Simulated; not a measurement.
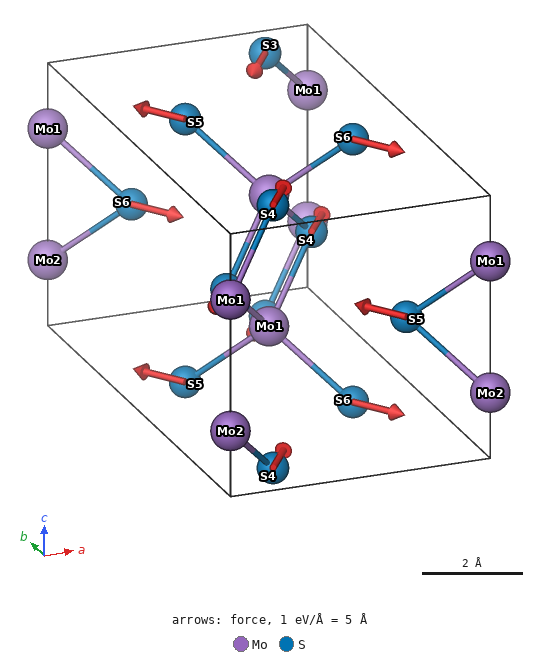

Starting geometry of crystalline MoS2 (built on the SiS2-72 type type) with the computed forces as red arrows. A ball-and-stick model of the conventional cell (2 times the calculation's cell), seen from a free direction. Lengths and directions refer to the drawn axes.

Theory: DFT, r2SCAN+rVV10, plane waves, PAW. Settings: plane-wave cutoff 500 eV; k-point mesh 6 × 6 × 6; occupations fermi dirac; smearing width 0.03 eV; no spin polarisation; cell and atoms relaxed; force threshold 0.01 eV/Å; at most 120 steps.

Question: What follows when this structure is relaxed?

Answer: It isn't relaxed: the largest force vector, on S atoms, is 0.25 eV/Å. The final displacements follow the starting forces only in part (cosine between the two patterns 0.66). The largest moves relative to the cell, 0.091 Å, are those of S3, S4, S5 and S6. S3 goes along [1 −2 0]. Mo stays in place. Cell: a 5.596 → 5.031 Å (−10.1 %), b 9.909 → 10.723 Å (+8.2 %), c 5.667 → 5.680 Å (+0.2 %). Volume −2.5 %. Among the contacts that change: Mo1–S3 2.262 → 2.270 Å, Mo1–Mo2 2.834 → 2.840 Å. Among the angles between lasting bonds that change: S3–Mo1–S6 120.5° → 110.0°, S3–Mo1–S5 106.1° → 116.2°. The space group stays Ibam (No. 72). Over 14 accepted moves (16 points after the start) the energy falls by 5.0 meV per atom. The largest force component goes from 0.21 to 0.00011 eV/Å. The pressure goes from 0.62 to 0.00 GPa. The line search rejected the trial step at point 10 of the run, counted from 0. The SCF was repeated once at an unchanged geometry on a basis and grid sized afresh for the cell, which shifted the energy by less than 0.05 meV per atom at most.

Cost: the r2SCAN+rVV10 relaxation behind this (6 atoms in its input) needed 5 min of wall time on 2 threads of AMD EPYC 7R13 (Zen 3), with a peak memory of 1.5 GiB. Launch command: `dft run input.yaml --threads 2 --pin off --max-ram 29491MiB --backend cpu --events-out ev --progress --plain --runs-dir out`. The host was shared, so the time is rough. The program was a development build.
